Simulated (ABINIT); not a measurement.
**Geometry relaxation of B (part 2 of 2)**

The same run, continued: B (Im-3m, 3 atoms in the cell); Kohn-Sham DFT of a periodic cell, LDA, JTH PAW LDA v2.0, no spin polarisation (ABINIT 10.8.3); cutoff 408.17 eV, 8×8×8 k-mesh, fermi-dirac of 0.05 eV. The structure was built on a prototype by a generator; it need not be a known phase.

Geometry of the input (Å; fractional positions):
```
-1.7833  1.7833  1.7833
1.7833  -1.7833  1.7833
1.7833  1.7833  -1.7833
B  -0.0000  0.5000  0.5000
B  0.5000  0.0000  0.5000
B  0.5000  0.5000  0.0000
```

## What the program printed, continued
```
 Cartesian coordinates (xcart) [bohr]
  3.34853492241161E+00  4.80252786293955E-16 -4.80252786293955E-16
  3.61635764438921E-17  3.34853492241161E+00 -3.61635764438921E-17
 -4.66431237809643E-16  4.94074334778266E-16  3.34853492241161E+00
 Reduced coordinates (xred)
  4.12764053670293E-18  5.00000000000000E-01  5.00000000000000E-01
  5.00000000000000E-01  4.12764053670293E-18  5.00000000000000E-01
  5.00000000000000E-01  5.00000000000000E-01  4.12764053670293E-18
 Cartesian forces (fcart) [Ha/bohr]; max,rms= 0.00000E+00 0.00000E+00 (free atoms)
 -0.00000000000000E+00 -0.00000000000000E+00 -0.00000000000000E+00
 -0.00000000000000E+00 -0.00000000000000E+00 -0.00000000000000E+00
 -0.00000000000000E+00 -0.00000000000000E+00 -0.00000000000000E+00
 Gradient of E wrt nuclear positions in reduced coordinates (gred)
 -0.00000000000000E+00 -0.00000000000000E+00 -0.00000000000000E+00
 -0.00000000000000E+00 -0.00000000000000E+00 -0.00000000000000E+00
 -0.00000000000000E+00 -0.00000000000000E+00 -0.00000000000000E+00
 Scale of Primitive Cell (acell) [bohr]
  5.79983261653562E+00  5.79983261653562E+00  5.79983261653562E+00
 Real space primitive translations (rprimd) [bohr]
 -3.34853492241161E+00  3.34853492241161E+00  3.34853492241161E+00
  3.34853492241161E+00 -3.34853492241161E+00  3.34853492241161E+00
  3.34853492241161E+00  3.34853492241161E+00 -3.34853492241161E+00
 Unitary Cell Volume (ucvol) [Bohr^3]=  1.50184284275977E+02
 Angles (23,13,12)= [degrees]
  1.09471220634491E+02  1.09471220634491E+02  1.09471220634491E+02
 Lengths [Bohr]
  5.79983261653562E+00  5.79983261653562E+00  5.79983261653562E+00
 Stress tensor in cartesian coordinates (strten) [Ha/bohr^3]
  7.71155543133192E-05  0.00000000000000E+00  0.00000000000000E+00
  0.00000000000000E+00  7.71155543133192E-05  0.00000000000000E+00
  0.00000000000000E+00  0.00000000000000E+00  7.71155543133192E-05
 Total energy (etotal) [Ha]= -8.50880454294444E+00

 Difference of energy with previous step (new-old):
           Absolute (Ha)=-4.19929E-04
           Relative     =-4.93535E-05

--- Iteration: ( 3/50) Internal Cycle: (1/1)
--------------------------------------------------------------------------------

---SELF-CONSISTENT-FIELD CONVERGENCE--------------------------------------------

--- !BeginCycle
iteration_state: {dtset: 1, itime: 3, icycle: 1, }
solver: {iscf: 17, nstep: 80, nline: 4, wfoptalg: 10, }
tolerances: {tolvrs: 1.00E-10, }
...

     iter   Etot(hartree)      deltaE(h)  residm     nres2
 ETOT  1  -8.5088214865410    -8.509E+00 6.765E-07 1.730E-02
 ETOT  2  -8.5088655382005    -4.405E-05 3.321E-07 1.925E-04
 ETOT  3  -8.5088651752952     3.629E-07 2.700E-07 2.952E-05
 ETOT  4  -8.5088651148089     6.049E-08 1.582E-07 3.720E-07
 ETOT  5  -8.5088651159862    -1.177E-09 7.937E-08 6.769E-09
 ETOT  6  -8.5088651159641     2.210E-11 4.115E-08 4.688E-10
 ETOT  7  -8.5088651159641    -8.882E-15 2.203E-08 6.578E-12

 At SCF step    7       nres2   =  6.58E-12 < tolvrs=  1.00E-10 =>converged.

 Cartesian components of stress tensor (hartree/bohr^3)
  sigma(1 1)= -1.99264301E-06  sigma(3 2)=  0.00000000E+00
  sigma(2 2)= -1.99264301E-06  sigma(3 1)=  0.00000000E+00
  sigma(3 3)= -1.99264301E-06  sigma(2 1)=  0.00000000E+00

--- !ResultsGS
iteration_state: {dtset: 1, itime: 3, icycle: 1, }
comment   : Summary of ground state results
lattice_vectors:
- [ -3.3366243,   3.3366243,   3.3366243, ]
- [  3.3366243,  -3.3366243,   3.3366243, ]
- [  3.3366243,   3.3366243,  -3.3366243, ]
lattice_lengths: [   5.77920,    5.77920,    5.77920, ]
lattice_angles: [109.471, 109.471, 109.471, ] # degrees, (23, 13, 12)
lattice_volume:   1.4858737E+02
convergence: {deltae: -8.882E-15, res2:  6.578E-12, residm:  2.203E-08, diffor: null, }
etotal    :  -8.50886512E+00
entropy   :   0.00000000E+00
fermie    :   2.79176756E-01
cartesian_stress_tensor: # hartree/bohr^3
- [ -1.99264301E-06,   0.00000000E+00,   0.00000000E+00, ]
- [  0.00000000E+00,  -1.99264301E-06,   0.00000000E+00, ]
- [  0.00000000E+00,   0.00000000E+00,  -1.99264301E-06, ]
pressure_GPa:   5.8626E-02
xred      :
- [  4.1276E-18,   5.0000E-01,   5.0000E-01,  B]
- [  5.0000E-01,   4.1276E-18,   5.0000E-01,  B]
- [  5.0000E-01,   5.0000E-01,   4.1276E-18,  B]
cartesian_forces: # hartree/bohr
- [ -0.00000000E+00,  -0.00000000E+00,  -0.00000000E+00, ]
- [ -0.00000000E+00,  -0.00000000E+00,  -0.00000000E+00, ]
- [ -0.00000000E+00,  -0.00000000E+00,  -0.00000000E+00, ]
force_length_stats: {min:   0.00000000E+00, max:   0.00000000E+00, mean:   0.00000000E+00, }
...

 Integrated electronic density in atomic spheres:
 ------------------------------------------------
 Atom  Sphere_radius  Integrated_density
    1        1.70617          1.82051986
    2        1.70617          1.82051986
    3        1.70617          1.82051986

---OUTPUT-----------------------------------------------------------------------

 Cartesian coordinates (xcart) [bohr]
  3.33662427344472E+00  9.25003169980081E-16 -9.25003169980081E-16
  9.25003169980081E-16  3.33662427344472E+00 -9.25003169980081E-16
 -2.30523646731381E-17  5.05971358867729E-17  3.33662427344472E+00
 Reduced coordinates (xred)
  4.12764053670293E-18  5.00000000000000E-01  5.00000000000000E-01
  5.00000000000000E-01  4.12764053670293E-18  5.00000000000000E-01
  5.00000000000000E-01  5.00000000000000E-01  4.12764053670293E-18
 Cartesian forces (fcart) [Ha/bohr]; max,rms= 0.00000E+00 0.00000E+00 (free atoms)
 -0.00000000000000E+00 -0.00000000000000E+00 -0.00000000000000E+00
 -0.00000000000000E+00 -0.00000000000000E+00 -0.00000000000000E+00
 -0.00000000000000E+00 -0.00000000000000E+00 -0.00000000000000E+00
 Gradient of E wrt nuclear positions in reduced coordinates (gred)
 -0.00000000000000E+00 -0.00000000000000E+00 -0.00000000000000E+00
 -0.00000000000000E+00 -0.00000000000000E+00 -0.00000000000000E+00
 -0.00000000000000E+00 -0.00000000000000E+00 -0.00000000000000E+00
 Scale of Primitive Cell (acell) [bohr]
  5.77920276737385E+00  5.77920276737385E+00  5.77920276737385E+00
 Real space primitive translations (rprimd) [bohr]
 -3.33662427344472E+00  3.33662427344472E+00  3.33662427344472E+00
  3.33662427344472E+00 -3.33662427344472E+00  3.33662427344472E+00
  3.33662427344473E+00  3.33662427344473E+00 -3.33662427344473E+00
 Unitary Cell Volume (ucvol) [Bohr^3]=  1.48587373517040E+02
 Angles (23,13,12)= [degrees]
  1.09471220634491E+02  1.09471220634491E+02  1.09471220634491E+02
 Lengths [Bohr]
  5.77920276737385E+00  5.77920276737385E+00  5.77920276737385E+00
 Stress tensor in cartesian coordinates (strten) [Ha/bohr^3]
 -1.99264301112972E-06  0.00000000000000E+00  0.00000000000000E+00
  0.00000000000000E+00 -1.99264301112886E-06  0.00000000000000E+00
  0.00000000000000E+00  0.00000000000000E+00 -1.99264301112799E-06
 Total energy (etotal) [Ha]= -8.50886511596408E+00

 Difference of energy with previous step (new-old):
           Absolute (Ha)=-6.05730E-05
           Relative     =-7.11884E-06

--- Iteration: ( 4/50) Internal Cycle: (1/1)
--------------------------------------------------------------------------------

---SELF-CONSISTENT-FIELD CONVERGENCE--------------------------------------------

--- !BeginCycle
iteration_state: {dtset: 1, itime: 4, icycle: 1, }
solver: {iscf: 17, nstep: 80, nline: 4, wfoptalg: 10, }
tolerances: {tolvrs: 1.00E-10, }
...

     iter   Etot(hartree)      deltaE(h)  residm     nres2
 ETOT  1  -8.5088651275126    -8.509E+00 9.446E-09 1.091E-05
 ETOT  2  -8.5088651550746    -2.756E-08 1.558E-09 1.183E-07
 ETOT  3  -8.5088651548608     2.138E-10 5.120E-10 1.819E-08
 ETOT  4  -8.5088651548248     3.602E-11 3.276E-10 2.219E-10
 ETOT  5  -8.5088651548255    -7.638E-13 1.167E-10 3.869E-12

 At SCF step    5       nres2   =  3.87E-12 < tolvrs=  1.00E-10 =>converged.

 Cartesian components of stress tensor (hartree/bohr^3)
  sigma(1 1)=  2.69261332E-08  sigma(3 2)=  0.00000000E+00
  sigma(2 2)=  2.69261332E-08  sigma(3 1)=  0.00000000E+00
  sigma(3 3)=  2.69261332E-08  sigma(2 1)=  0.00000000E+00

--- !ResultsGS
iteration_state: {dtset: 1, itime: 4, icycle: 1, }
comment   : Summary of ground state results
lattice_vectors:
- [ -3.3369212,   3.3369212,   3.3369212, ]
- [  3.3369212,  -3.3369212,   3.3369212, ]
- [  3.3369212,   3.3369212,  -3.3369212, ]
lattice_lengths: [   5.77972,    5.77972,    5.77972, ]
lattice_angles: [109.471, 109.471, 109.471, ] # degrees, (23, 13, 12)
lattice_volume:   1.4862704E+02
convergence: {deltae: -7.638E-13, res2:  3.869E-12, residm:  1.167E-10, diffor: null, }
etotal    :  -8.50886515E+00
entropy   :   0.00000000E+00
fermie    :   2.79071760E-01
cartesian_stress_tensor: # hartree/bohr^3
- [  2.69261332E-08,   0.00000000E+00,   0.00000000E+00, ]
- [  0.00000000E+00,   2.69261332E-08,   0.00000000E+00, ]
- [  0.00000000E+00,   0.00000000E+00,   2.69261332E-08, ]
pressure_GPa:  -7.9219E-04
xred      :
- [  4.1276E-18,   5.0000E-01,   5.0000E-01,  B]
- [  5.0000E-01,   4.1276E-18,   5.0000E-01,  B]
- [  5.0000E-01,   5.0000E-01,   4.1276E-18,  B]
cartesian_forces: # hartree/bohr
- [ -0.00000000E+00,  -0.00000000E+00,  -0.00000000E+00, ]
- [ -0.00000000E+00,  -0.00000000E+00,  -0.00000000E+00, ]
- [ -0.00000000E+00,  -0.00000000E+00,  -0.00000000E+00, ]
force_length_stats: {min:   0.00000000E+00, max:   0.00000000E+00, mean:   0.00000000E+00, }
...

 Integrated electronic density in atomic spheres:
 ------------------------------------------------
 Atom  Sphere_radius  Integrated_density
    1        1.70617          1.82061217
    2        1.70617          1.82061217
    3        1.70617          1.82061217

---OUTPUT-----------------------------------------------------------------------

 Cartesian coordinates (xcart) [bohr]
  3.33692117822380E+00 -1.96159317557142E-15  1.96159317557142E-15
 -1.07341475587129E-15  3.33692117822380E+00  1.07341475587129E-15
  8.65143762069282E-16 -8.37596539823243E-16  3.33692117822380E+00
 Reduced coordinates (xred)
  4.12764053670293E-18  5.00000000000000E-01  5.00000000000000E-01
  5.00000000000000E-01  4.12764053670293E-18  5.00000000000000E-01
  5.00000000000000E-01  5.00000000000000E-01  4.12764053670293E-18
 Cartesian forces (fcart) [Ha/bohr]; max,rms= 0.00000E+00 0.00000E+00 (free atoms)
 -0.00000000000000E+00 -0.00000000000000E+00 -0.00000000000000E+00
 -0.00000000000000E+00 -0.00000000000000E+00 -0.00000000000000E+00
 -0.00000000000000E+00 -0.00000000000000E+00 -0.00000000000000E+00
 Gradient of E wrt nuclear positions in reduced coordinates (gred)
 -0.00000000000000E+00 -0.00000000000000E+00 -0.00000000000000E+00
 -0.00000000000000E+00 -0.00000000000000E+00 -0.00000000000000E+00
 -0.00000000000000E+00 -0.00000000000000E+00 -0.00000000000000E+00
 Scale of Primitive Cell (acell) [bohr]
  5.77971702153623E+00  5.77971702153623E+00  5.77971702153623E+00
 Real space primitive translations (rprimd) [bohr]
 -3.33692117822380E+00  3.33692117822380E+00  3.33692117822380E+00
  3.33692117822381E+00 -3.33692117822381E+00  3.33692117822381E+00
  3.33692117822380E+00  3.33692117822380E+00 -3.33692117822380E+00
 Unitary Cell Volume (ucvol) [Bohr^3]=  1.48627042556856E+02
 Angles (23,13,12)= [degrees]
  1.09471220634491E+02  1.09471220634491E+02  1.09471220634491E+02
 Lengths [Bohr]
  5.77971702153623E+00  5.77971702153623E+00  5.77971702153623E+00
 Stress tensor in cartesian coordinates (strten) [Ha/bohr^3]
  2.69261332093776E-08  0.00000000000000E+00  0.00000000000000E+00
  0.00000000000000E+00  2.69261332119797E-08  0.00000000000000E+00
  0.00000000000000E+00  0.00000000000000E+00  2.69261332059081E-08
 Total energy (etotal) [Ha]= -8.50886515482555E+00

 Difference of energy with previous step (new-old):
           Absolute (Ha)=-3.88615E-08
           Relative     =-4.56717E-09

 At Broyd/MD step   4, gradients are converged :
  max grad (force/stress) = 2.6926E-06 < tolmxf= 2.0000E-05 ha/bohr (free atoms)

================================================================================

 ----iterations are completed or convergence reached----

 Mean square residual over all n,k,spin=   44.857E-14; max=  11.665E-11
 reduced coordinates (array xred) for    3 atoms
       0.000000000000      0.500000000000      0.500000000000
       0.500000000000      0.000000000000      0.500000000000
       0.500000000000      0.500000000000      0.000000000000
 rms dE/dt=  0.0000E+00; max dE/dt=  0.0000E+00; dE/dt below (all hartree)
    1       0.000000000000      0.000000000000      0.000000000000
    2       0.000000000000      0.000000000000      0.000000000000
    3       0.000000000000      0.000000000000      0.000000000000

 cartesian coordinates (angstrom) at end:
    1      1.76582264089767    -0.00000000000000     0.00000000000000
    2     -0.00000000000000     1.76582264089767     0.00000000000000
    3      0.00000000000000    -0.00000000000000     1.76582264089767

 cartesian forces (hartree/bohr) at end:
    1     -0.00000000000000    -0.00000000000000    -0.00000000000000
    2     -0.00000000000000    -0.00000000000000    -0.00000000000000
    3     -0.00000000000000    -0.00000000000000    -0.00000000000000
 frms,max,avg= 0.0000000E+00 0.0000000E+00   0.000E+00  0.000E+00  0.000E+00 h/b

 cartesian forces (eV/Angstrom) at end:
    1     -0.00000000000000    -0.00000000000000    -0.00000000000000
    2     -0.00000000000000    -0.00000000000000    -0.00000000000000
    3     -0.00000000000000    -0.00000000000000    -0.00000000000000
 frms,max,avg= 0.0000000E+00 0.0000000E+00   0.000E+00  0.000E+00  0.000E+00 e/A
 length scales=  5.779717021536  5.779717021536  5.779717021536 bohr
              =  3.058494531190  3.058494531190  3.058494531190 angstroms
 Fermi (or HOMO) energy (hartree) =   0.27907   Average Vxc (hartree)=  -0.43506
 Eigenvalues (hartree) for nkpt=  29  k points:
 kpt#   1, nband=  9, wtk=  0.00195, kpt=  0.0000  0.0000  0.0000 (reduced coord)
  -0.29651    0.18643    0.18643    0.18643    0.40604    0.40604    0.40604    0.54500
   0.54500
      occupation numbers for kpt#   1
   2.00000    2.00000    2.00000    2.00000    0.00000    0.00000    0.00000    0.00000
   0.00000
 prteigrs : prtvol=0 or 1, do not print more k-points.

--- !EnergyTerms
iteration_state     : {dtset: 1, itime: 4, icycle: 1, }
comment             : Components of total free energy in Hartree
kinetic             :  5.07205735075371E+00
hartree             :  3.87774094878975E-01
xc                  : -3.37605368253557E+00
Ewald energy        : -1.01063078135607E+01
psp_core            :  7.32781795482711E-01
local_psp           : -2.06665180070815E+00
PAW spherical_terms :  8.47901416456744E-01
internal            : -8.50849863923228E+00
'-kT*entropy'       : -3.66561756048393E-04
total_energy        : -8.50886520098832E+00
total_energy_eV     : -2.31538017499080E+02
...

--- !EnergyTermsDC
iteration_state     : {dtset: 1, itime: 4, icycle: 1, }
comment             : '"Double-counting" decomposition of free energy'
band_energy         :  3.58186682955871E-01
Ewald energy        : -1.01063078135607E+01
psp_core            :  7.32781795482711E-01
xc_dc               :  4.52243651865862E-01
PAW spherical_terms :  5.45970901867481E-02
internal            : -8.50849859306950E+00
'-kT*entropy'       : -3.66561756048393E-04
total_energy_dc     : -8.50886515482555E+00
total_energy_dc_eV  : -2.31538016242927E+02
...

--- !EnergyTermsWithPAWCore
iteration_state     : {dtset: 1, itime: 4, icycle: 1, }
comment             : 'Components of total free energy, including PAW core contributions'
Total energy        : -7.37503804349308E+01
Total energy DC     : -7.37503803887680E+01
Total energy (eV)   : -2.00685008780294E+03
Total energy DC (eV): -2.00685008654679E+03
...

 Cartesian components of stress tensor (hartree/bohr^3)
  sigma(1 1)=  2.69261332E-08  sigma(3 2)=  0.00000000E+00
  sigma(2 2)=  2.69261332E-08  sigma(3 1)=  0.00000000E+00
  sigma(3 3)=  2.69261332E-08  sigma(2 1)=  0.00000000E+00

-Cartesian components of stress tensor (GPa)         [Pressure= -7.9219E-04 GPa]
- sigma(1 1)=  7.92194189E-04  sigma(3 2)=  0.00000000E+00
- sigma(2 2)=  7.92194189E-04  sigma(3 1)=  0.00000000E+00
- sigma(3 3)=  7.92194189E-04  sigma(2 1)=  0.00000000E+00

== END DATASET(S) ==============================================================
================================================================================

 -outvars: echo values of variables after computation  --------
            acell      5.7797170215E+00  5.7797170215E+00  5.7797170215E+00 Bohr
           etotal     -8.5088651548E+00
            fcart     -0.0000000000E+00 -0.0000000000E+00 -0.0000000000E+00
                      -0.0000000000E+00 -0.0000000000E+00 -0.0000000000E+00
                      -0.0000000000E+00 -0.0000000000E+00 -0.0000000000E+00
            rprim     -5.7735026919E-01  5.7735026919E-01  5.7735026919E-01
                       5.7735026919E-01 -5.7735026919E-01  5.7735026919E-01
                       5.7735026919E-01  5.7735026919E-01 -5.7735026919E-01
           strten      2.6926133209E-08  2.6926133212E-08  2.6926133206E-08
                       0.0000000000E+00  0.0000000000E+00  0.0000000000E+00
           xangst      1.7658226409E+00 -1.0380304049E-15  1.0380304049E-15
                      -5.6802662627E-16  1.7658226409E+00  5.6802662627E-16
                       4.5781436273E-16 -4.4323700050E-16  1.7658226409E+00
             xred      4.1276405367E-18  5.0000000000E-01  5.0000000000E-01
                       5.0000000000E-01  4.1276405367E-18  5.0000000000E-01
                       5.0000000000E-01  5.0000000000E-01  4.1276405367E-18
 Calculation completed.
```

## Trajectory as extended XYZ (Å, eV, eV/Å), 4 frames, from step=0 to step=3
```
3
Lattice="-1.7833 1.7833 1.7833 1.7833 -1.7833 1.7833 1.7833 1.7833 -1.7833" Properties=species:S:1:pos:R:3:forces:R:3 step=0 energy=-231.52494
B     1.7833    0.0000    0.0000    0.0000   0.0000   0.0000
B     0.0000    1.7833    0.0000    0.0000   0.0000   0.0000
B     0.0000    0.0000    1.7833    0.0000   0.0000   0.0000
3
Lattice="-1.7720 1.7720 1.7720 1.7720 -1.7720 1.7720 1.7720 1.7720 -1.7720" Properties=species:S:1:pos:R:3:forces:R:3 step=1 energy=-231.53637
B     1.7720    0.0000    0.0000    0.0000   0.0000   0.0000
B     0.0000    1.7720    0.0000    0.0000   0.0000   0.0000
B     0.0000    0.0000    1.7720    0.0000   0.0000   0.0000
3
Lattice="-1.7657 1.7657 1.7657 1.7657 -1.7657 1.7657 1.7657 1.7657 -1.7657" Properties=species:S:1:pos:R:3:forces:R:3 step=2 energy=-231.53802
B     1.7657    0.0000    0.0000    0.0000   0.0000   0.0000
B     0.0000    1.7657    0.0000    0.0000   0.0000   0.0000
B     0.0000    0.0000    1.7657    0.0000   0.0000   0.0000
3
Lattice="-1.7658 1.7658 1.7658 1.7658 -1.7658 1.7658 1.7658 1.7658 -1.7658" Properties=species:S:1:pos:R:3:forces:R:3 step=3 energy=-231.53802
B     1.7658    0.0000    0.0000    0.0000   0.0000   0.0000
B     0.0000    1.7658    0.0000    0.0000   0.0000   0.0000
B     0.0000    0.0000    1.7658    0.0000   0.0000   0.0000
```

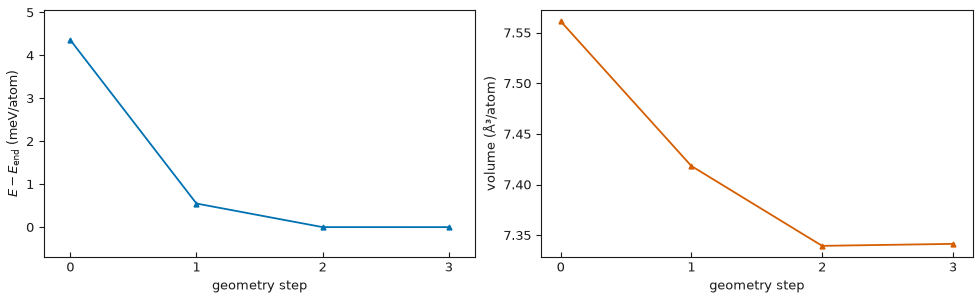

*Progress of the relaxation, step by step (steps are counted from 0).*

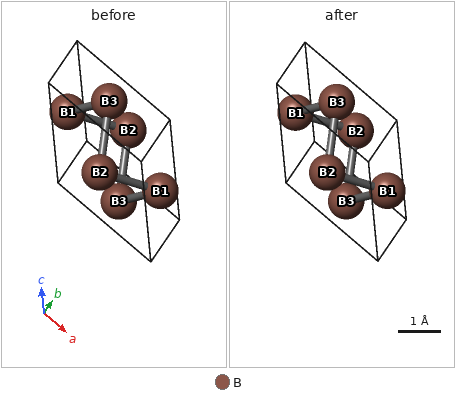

*Before (left) and after (right) the relaxation, at one scale (ball-and-stick view of the cell of the calculation, seen slightly off an axis).*

No atom moves by more than 0.005 Å relative to the cell. The drawn cell changes as follows: a = b = c 3.089 → 3.058 Å (−1.0 %); the volume changes by −2.9 %. Among the contacts that change: B1–B2 1.783 → 1.766 Å. The space group stays Im-3m (No. 229). After 3 geometry steps the energy has fallen by 4.4 meV per atom. All forces vanish by symmetry, so only the cell relaxes. (Atoms are counted from 1 in the order of the input.)

## Key numbers

```tsv
quantity	value
outcome	converged
space group (tolerance 0.01 Å)	Im-3m (229)
electrons treated	9
free energy	−231.5380 eV
Fermi energy	7.594 eV
gap on the k-point mesh	none (metallic)
pressure	0.00 GPa
final volume	22.02 Å³
largest force (length of the vector) at the end	under 0.001 eV/Å
final cell	a = 3.058 Å, b = 3.058 Å, c = 3.058 Å, α = 109.47°, β = 109.47°, γ = 109.47°
wall time	12 s
peak memory	0.07 GiB
```

Hardware: one thread of Arm Neoverse V1. The host was shared with other jobs.
